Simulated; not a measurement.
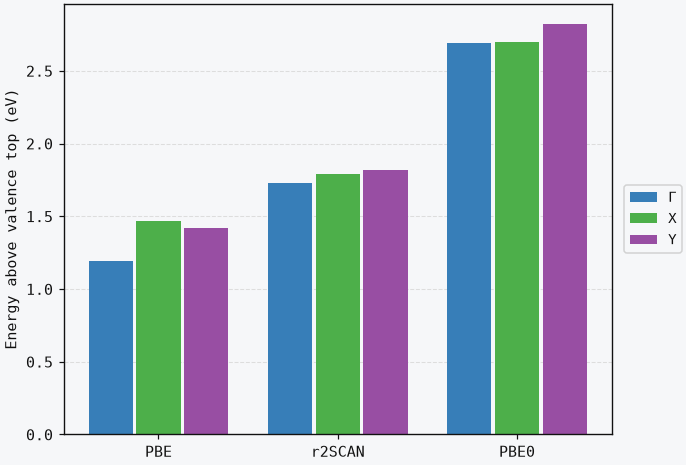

Lowest conduction level at each named k point, counted from the valence-band top at Γ, by several methods on one cell of AlGaAs2 (ordered alloy on zincblende lattice), space group Pmn2_1, 8 atoms in the cell, relaxed with r2SCAN; a = 4.01 Å, b = 8.02 Å, c = 5.67 Å, α = 90.00°, β = 90.00°, γ = 90.00°. All runs are without spin-orbit coupling and carry no moments. In reduced coordinates of the cell that was run, X is (−0.5, 0, 0) and Y is (0, 0, −0.5).

| method | program | Γ (eV) | X (eV) | Y (eV) |
| --- | --- | --- | --- | --- |
| PBE | unnamed code | 1.19 | 1.47 | 1.42 |
| r2SCAN | unnamed code | 1.73 | 1.79 | 1.82 |
| PBE0 | unnamed code | 2.69 | 2.70 | 2.82 |

One method is left out: HSE06. Predict its row. It was run as: HSE06, built-in PAW set, 4×2×4 k mesh, 420 eV cutoff, fixed occupations.

Answer. HSE06 screens off the long-range part of PBE0's exact exchange, so it lies between PBE and PBE0, here 0.63 eV under PBE0 at Γ. HSE06 gives 2.06 eV at Γ, 2.07 eV at X and 2.19 eV at Y, which is +0.87 eV from PBE at Γ.

Does HSE06 shift these levels rigidly from PBE?

Answer. The shifts are +0.87 eV at Γ, +0.60 eV at X and +0.77 eV at Y, and at points that aren't plotted +0.68 eV (Z), +0.78 eV (T), +0.77 eV (S), +0.69 eV (U) and +0.82 eV (R): over the named points that both runs hold, a spread of 0.27 eV on a mean of 0.75 eV, so one shift doesn't describe them.

How do the methods rank at Γ?

Answer. From low to high: PBE 1.19, r2SCAN 1.73, HSE06 2.06, PBE0 2.69 eV.

Settings. PBE: built-in PAW set, 6×4×4 k mesh, 420 eV cutoff, Fermi-Dirac smearing of 0.02 eV. r2SCAN: built-in PAW set, 6×4×4 k mesh, 500 eV cutoff, fixed occupations. PBE0: built-in PAW set, 4×2×4 k mesh, 420 eV cutoff, fixed occupations.

Spin-orbit coupling is left out, which matters for As. The cell was built by a generator and needn't be a form met in nature. r2SCAN, HSE06 and PBE0: the PAW data sets were made with another functional. LDA, GGA and most meta-GGA functionals understate gaps. HSE06 and PBE0: the k mesh is thin for exact exchange. In reduced coordinates of the cell that was run, Z is (0, −0.5, 0), T is (0, −0.5, −0.5), S is (−0.5, 0, −0.5), U is (−0.5, −0.5, 0) and R is (−0.5, −0.5, −0.5).

Wall-clock times with 8 atoms in the input: r2SCAN single point, 15 s; PBE band structure, 18 s; PBE0 single point, 2.3 min; HSE06 single point, 2.3 min. They ran on 4 threads of AMD EPYC 7B13 (Zen 3). Launch command: `dft run input.yaml --threads 4 --pin off --max-ram 6451MiB --backend cpu --events-out ev --progress --plain --runs-dir out`. The times give a sense of scale, and aren't a controlled comparison. The hosts were shared with other jobs. The program was a development build.
